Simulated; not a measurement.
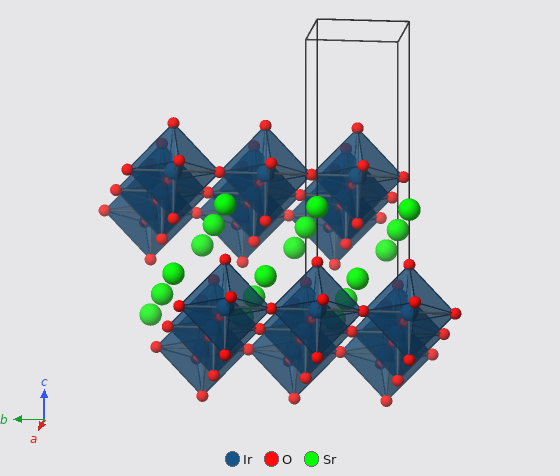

Polyhedra are drawn about Ir (bonds: Ir–O below 2.3 Å); other atoms are plain spheres.

Sr₂IrO₄ (space group I4/mmm, No. 139): the end point of a relaxation (final pressure about 5 GPa) with the program, DFT, PAW plane waves, pbe; the starting structure was generated, so it need not be a known form of this composition.

Sharing among the drawn polyhedra:

```
site       polyhedron  corner-sharing neighbours  edge-sharing  face-sharing   bond (Å)
  Ir  IrO6 octahedron                          4             0             0  1.95–2.06
```

They form layers of corner-sharing octahedra parallel to (001). Their corner atoms also have Sr as close neighbours (those links are not drawn).

Time and hardware: the run behind this (14 atoms in its input) took 2.9 min on 2 threads of Intel Xeon 6975P-C (Granite Rapids), with a peak memory of 0.86 GiB. The host was shared with other jobs. The program was a development build.
